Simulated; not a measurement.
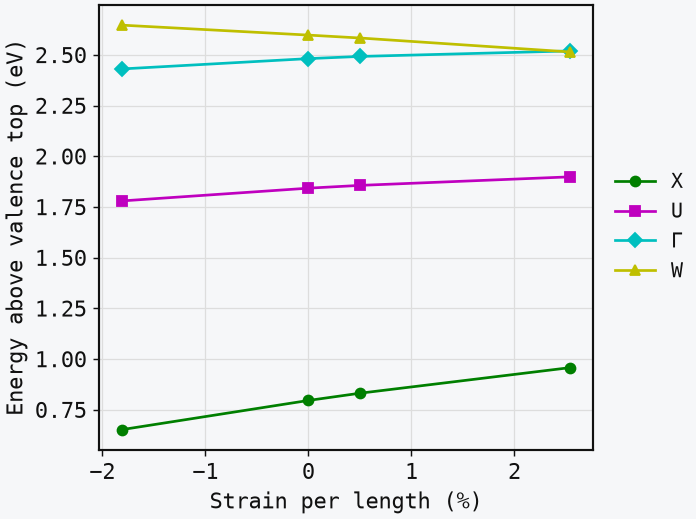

Lowest conduction level at each named k point, counted from the valence-band top at W. The names follow the standardised cell of this lattice; in reduced coordinates of the cell that was run, X is (−0.5, −0.5, 0), U is (−0.375, −0.375, 0.25) and W is (−0.5, −0.25, 0.25).

System: zincblende PbS, space group F-43m, 2 atoms in the primitive cell, relaxed with r2SCAN; unstrained, cubic a = 6.602 Å. All lengths are scaled by the strain listed; symmetry fixes the atoms. Points keep the names and reduced coordinates of the unstrained primitive cell. PBE, built-in PAW set, no spin polarisation, no spin-orbit coupling, 6×6×6 k mesh, 420 eV cutoff, Fermi-Dirac smearing of 0.02 eV.

How does each level move from −1.81 % to +2.54 %?

Answer. X rises by 0.31 eV, U rises by 0.12 eV, Γ rises by 0.09 eV and W falls by 0.14 eV.

Which of these conduction levels is lowest, and does that change?

Answer. The lowest is the one at X, over the whole range, so among these points the gap stays indirect.

How fast do the levels move with strain?

Answer. Straight lines through the points have slopes of +70 at X, +27 at U, +20 at Γ and −30 at W (meV for each 1 % of strain).

The values:
```
 strain  X (eV)  U (eV)  Γ (eV)  W (eV)
−1.81 %    0.65    1.78    2.43    2.65
    0 %    0.80    1.84    2.48    2.60
 +0.5 %    0.83    1.86    2.49    2.58
+2.54 %    0.96    1.90    2.52    2.51
```

Spin-orbit coupling is left out, which matters for Pb. The usual form of PbS is rocksalt.

Run times: 4 timed runs behind this (PBE single point; inputs of 2 atoms) took 0.94 to 5.9 s of wall time each, on 2 to 4 threads of Arm Neoverse V1 (where recorded). Launch command of the longest: `dft run input.yaml --threads 2 --pin off --max-ram 2211MiB --backend cpu --events-out ev --progress --plain --runs-dir out`. Some hosts were shared with other jobs. The program was a development build.
